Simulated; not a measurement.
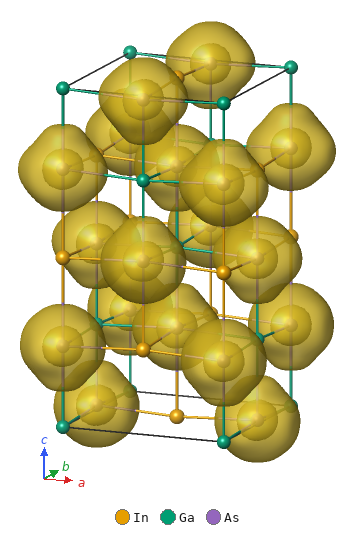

InGaAs2. Isosurface of the electron localisation function at 0.55 (yellow), seen slightly off an axis. Only the valence region is drawn (cores and ρ < 0.01 e/Å³ removed). Sticks mark near contacts.

Space group I4₁/amd; a cell that goes back to a database of computed crystals (as listed there, or changed since), not necessarily the ambient phase; started from the MgZrN2-141 prototype, which need not be the ambient phase.

All numbers below come from DFT, r2SCAN+rVV10, plane waves, PAW.

In a PAW calculation such maps are meaningful between the atoms, not at the nuclei.

Input file:

```
crystal:
  lattice:
    - [-2.7495329055, 2.7495329055, 5.4780044145]
    - [2.7495329055, -2.7495329055, 5.4780044145]
    - [2.7495329055, 2.7495329055, -5.4780044145]
  atoms:
    - { symbol: In, position: [0.5, 0.5, 0.0] }
    - { symbol: In, position: [0.25, 0.75, 0.5] }
    - { symbol: Ga, position: [0.75, 0.25, 0.5] }
    - { symbol: Ga, position: [0.0, 0.0, 0.0] }
    - { symbol: As, position: [0.5115550919, 0.0115550919, 0.5] }
    - { symbol: As, position: [0.2384449081, 0.2384449081, 0.0] }
    - { symbol: As, position: [0.9884449081, 0.4884449081, 0.5] }
    - { symbol: As, position: [0.7615550919, 0.7615550919, 0.0] }
kpoints:
  mp_grid: { grid: [6, 6, 6] }
hamiltonian:
  xc: r2scan
  dispersion: rvv10
scf:
  occupations: { method: fermi_dirac, width: 0.03 }
relax:
  f_tol: 0.01
  cell: {}
  max_steps: 120
output:
  write_density: true
  write_potential: true
  elf: true
  volumetric_format: npy
```

Command:

```sh
dft run input.yaml --threads 4 --pin off --max-ram 4608MiB --backend cpu --events-out ev --progress --plain --runs-dir out
```

Below, planes, directions and counts refer to the conventional cell (a = 5.50 Å, b = 5.50 Å, c = 10.97 Å, α = 90.00°, β = 90.00°, γ = 90.00°).

The fields are those of the run's last geometry, not of the input's.

### Identify the bonds, lone pairs and shells in this picture.

The surface consists of eight regions on As in which the atom's valence shell and bonds are merged, counted in one cell of 16 atoms. Any copies at cell faces, edges or corners count once. Profiles from the grid: Ga–As (2.62 Å): the ELF is about 0.65 at the midpoint. In–As (2.75 Å): the ELF is about 0.50 at the midpoint.

The r2SCAN+rVV10 relaxation behind this (8 atoms in its input) took 56 s on 4 threads of Arm Neoverse V2, with a peak memory of 1.7 GiB. The host was shared, and the program was a development build.
